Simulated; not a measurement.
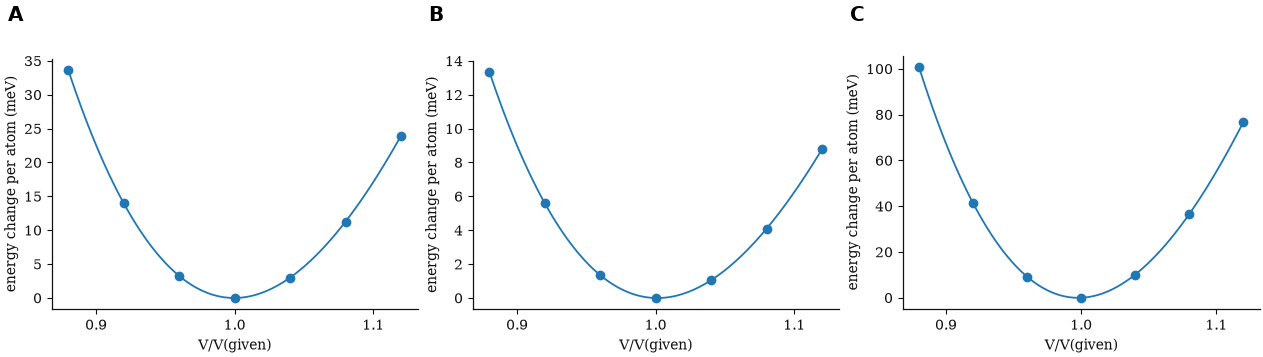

Each panel shows the energy change per atom against V/V(given) for one of these solids: Be, Fd-3m (No. 227), 15.1 Å³/atom; Rb, P6_3/mmc (No. 194), 100.8 Å³/atom; Ta, Fd-3m (No. 227), 29.2 Å³/atom.

Computed with an electronic-structure code: plane-wave DFT, scalar-relativistic PAW made under PBE with cores redone for the functional, no dispersion; the given relaxed cell is scaled uniformly, energy at zero smearing counts from the unscaled cell, pressure at the given Fermi-Dirac smearing is positive in compression. Level: RPBE, no spin polarisation.

**Match the panels to the solids.**

A is Be (energy change per atom from 0.00 meV to 33.58 meV, V0 15.09 Å³/atom, B0 41.4 GPa); B is Rb (energy change per atom from 0.00 meV to 13.35 meV, V0 101 Å³/atom, B0 2.36 GPa); C is Ta (energy change per atom from 0 meV to 101 meV, V0 29.18 Å³/atom, B0 66.5 GPa).

Timing: 21 timed runs behind this (RPBE equation of state; inputs of 2 to 4 atoms) needed 0.53 to 10 s of wall time each (median 1.2 s), on 2 threads of various Arm Neoverse processors. The hosts were shared with other jobs. The program was a development build.
